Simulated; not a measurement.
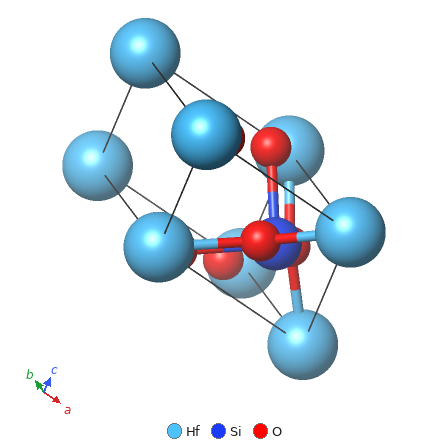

System: HfSiO₄, space group I-4m2 (No. 119) (cell built by us, not taken from a database). The picture shows the cell.

The given structure:
```xyz
6
Lattice="-1.8571 1.8571 4.9009 1.8571 -1.8571 4.9009 1.8571 1.8571 -4.9009" Properties=species:S:1:pos:R:3 pbc="T T T"
Hf    0.0000    0.0000    0.0000
Si    0.0000    1.8571    2.4505
O     0.0000    1.8571    4.1937
O     0.0000    0.0000    2.1613
O     0.0000    1.8571    0.7072
O     0.0000    0.0000    7.6405
```

Computed with an electronic-structure code: Born effective charges by linear response at the zone centre, in units of the proton charge, Cartesian axes of the given cell; DFT, PBEsol, plane waves, PAW. Level: PBEsol, no spin polarisation.

periodic directions 3; potentials PAW; wave cutoff 420 eV; k mesh 8×8×8.

Predict the mean Born effective charge of each atom. The cases: Hf; Si; O 1; O 2; O 3; O 4.

The largest in size is that of Hf, 4.68 e, and the charges add up to 0.00 e. O 1 and O 3 are equally anisotropic; for O 1: its diagonal components run from −3.68 to −0.97 e. The Born charge xx, in e, is 4.672 for Hf, 4.093 for Si, −3.677 for O 1, −1.205 for O 2, −0.970 for O 3 and −2.914 for O 4. The Born charge zz, in e, is 4.690 for Hf, 3.984 for Si, −2.045 for O 1, −2.292 for O 2, −2.045 for O 3 and −2.292 for O 4.

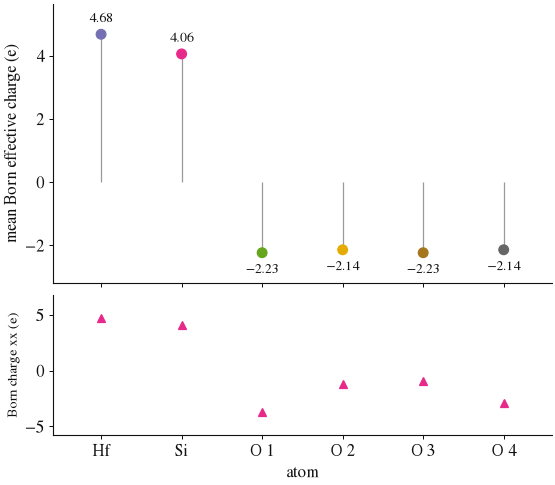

The PBEsol phonon run behind this took 4.6 min of wall time on 4 threads of AMD EPYC 7R43 (Zen 3), with a peak memory of 2.6 GiB. The command was `dft run input.yaml --threads 4 --pin off --max-ram 6451MiB --backend cpu --events-out ev --progress --plain --runs-dir out`. The host was shared, and the program was a development build.
